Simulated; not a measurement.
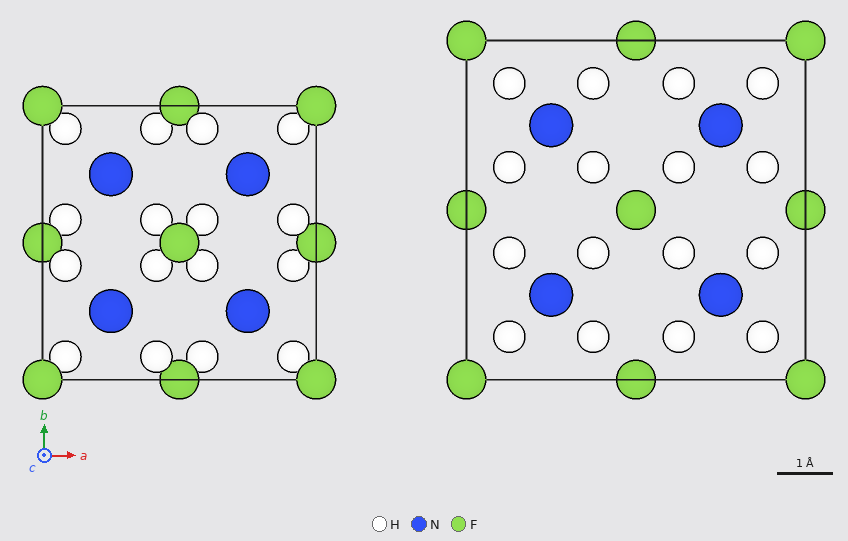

Two geometries of solid H4NF (built on the Be4AlNi-216 type type), drawn at one scale. One is the start of a relaxation, the other its converged end. The picture is a ball-and-stick view of the conventional cell (4 times the calculation's cell), seen along the c axis. Lengths and directions refer to the drawn axes.

Computed with DFT, PBEsol, plane waves, PAW. (plane-wave cutoff 420 eV; k-point mesh 6 × 6 × 6; occupations fermi dirac; smearing width 0.03 eV; no spin polarisation; cell and atoms relaxed; force threshold 0.01 eV/Å; at most 120 steps)

**Which of the two is the end point?**

The left one is the relaxed one. Over 9 accepted moves (12 points after the start) the energy falls by 794 meV per atom. Largest force component: 0.022 eV/Å at the start, 0.00045 eV/Å at the end. The pressure goes from −20.96 to −0.02 GPa. The line search rejected the trial step at point 6 of the run, counted from 0. At 2 points the geometry stayed and the basis and grid were re-selected for the new cell (energy shift of 2.9 meV per atom at most each time). The largest moves relative to the cell, 0.37 Å, are those of H atoms. F and N stay in place. The volume changes by −47.4 %, with a = b = c 6.216 → 5.019 Å (−19.3 %). The space group stays F-43m (No. 216). The run took 6.1 s on 2 threads of AMD EPYC 7R13 Processor (Zen 3), on a shared host, peak memory 0.35 GiB.
